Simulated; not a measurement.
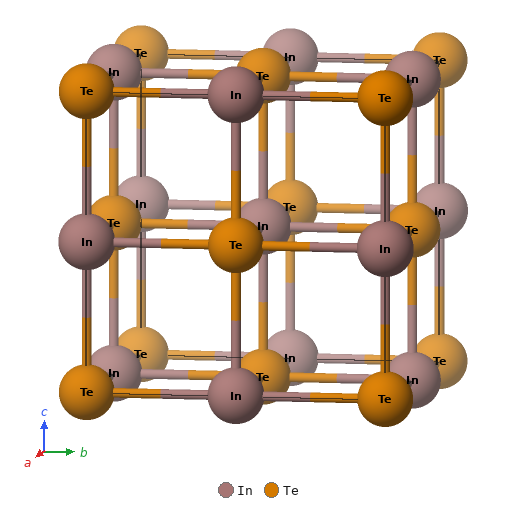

We look at a ball-and-stick model of the crystal slightly off an axis. The wireframe shows the conventional unit cell. Cell: a = 6.29 Å, b = 6.29 Å, c = 6.29 Å, α = 90.00°, β = 90.00°, γ = 90.00°.

The structure was taken from a structure as deposited in the Crystallography Open Database. Earlier steps of the study may have refined or changed the cell and positions. It went into a calculation with the program.

Question: Notes on the structure:

Answer: The solid is InTe. Its lattice is face-centred cubic, its space group Fm-3m (No. 225). This arrangement goes by the name rock salt (NaCl type). One cell contains 4 In, 4 Te, 8 atoms in all. Each In atom has six Te in an octahedral arrangement at about 3.1 Å around it. Te bonds to six In in an octahedral arrangement at about 3.1 Å. The bonds build a three-dimensional framework.

Method: DFT PBEsol, scalar-relativistic, plane waves, PAW; a cutoff energy of 420 eV, k-points about 0.11 Å⁻¹ apart, Gaussian smearing of 0.1 eV, no spin polarisation.

Question: What is the band gap, if any?

Answer: A metal: bands cross the Fermi level.

Question: What net charge does each kind of atom have (Bader)?

Answer: In +0.57 e; Te -0.57 e.

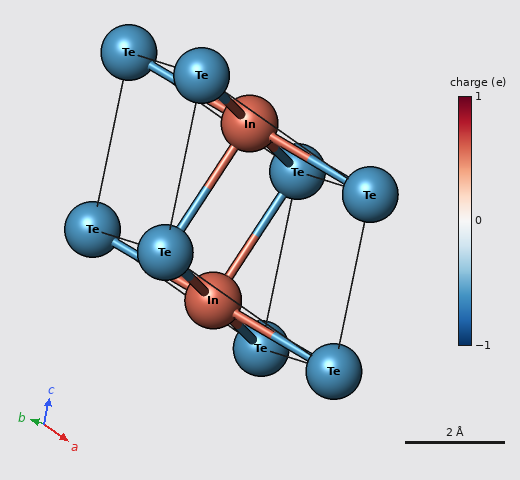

The atoms coloured by those charges. The run's cell of 2 atoms is drawn, so axes and origin can differ from the first picture.

Question: Is this an equilibrium geometry for the method given?

Answer: No. All forces vanish to within 0.01 eV/Å. The pressure is -2.6 GPa, so the cell would contract.

The PBEsol single point behind this (2 atoms in its input) needed 70 s of wall time on one thread of Arm Neoverse V2, with a peak memory of 0.93 GiB. The command was `dft run input.yaml --threads 1 --pin off --max-ram 2560MiB --backend cpu --events-out ev --progress --plain --runs-dir out`. The host was shared, so the time is rough. The program was a development build.
